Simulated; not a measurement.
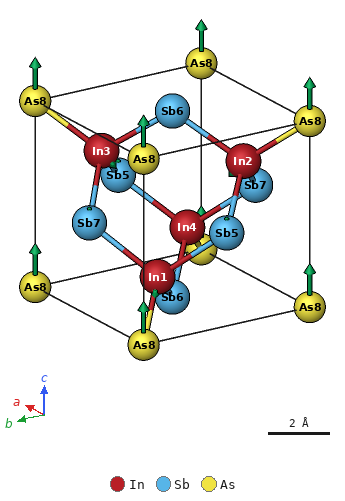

Phonons of solid In₄Sb₃As (a generated structure), space group P-43m (No. 215), at the zone centre. The optical levels lie at 40 (×6), 141, 141 (×3), 146 (×2), 162 (×3), 164 (×3), 180 (×3) cm⁻¹. One mode is drawn. The green arrows are the displacements of the atoms (eigenvector over the root of the mass), of arbitrary overall length and sign. Style: ball-and-stick. Shown: the cell of the calculation, from a free direction.

The calculation used an electronic-structure code, DFT PBE, scalar-relativistic, plane waves, PAW. Set-up: plane-wave cutoff 420 eV; k-point mesh 6 × 6 × 6; occupations fermi dirac; smearing width 0.15 eV; no spin polarisation.

The frequencies depend somewhat on the k-mesh and the smearing.

### To which level does it belong?

The level at 180 cm⁻¹. This is the T₂ mode (triply degenerate; one member of the set is drawn), the highest optical level, infrared- and Raman-active by symmetry. The kinetic energy is shared as As 67 %, In 31 %, Sb 2 %. In this calculation the crystal has no gap, so free carriers would screen its infrared response.

Run time: the PBE phonon run behind this took 5.1 min of wall time on 4 threads of Intel Xeon 6975P-C (Granite Rapids), with a peak memory of 5.8 GiB. The command was `dft run input.yaml --threads 4 --pin off --max-ram 8192MiB --backend cpu --events-out ev --progress --plain --runs-dir out`. The host was shared, so the time is rough. The program was a development build.
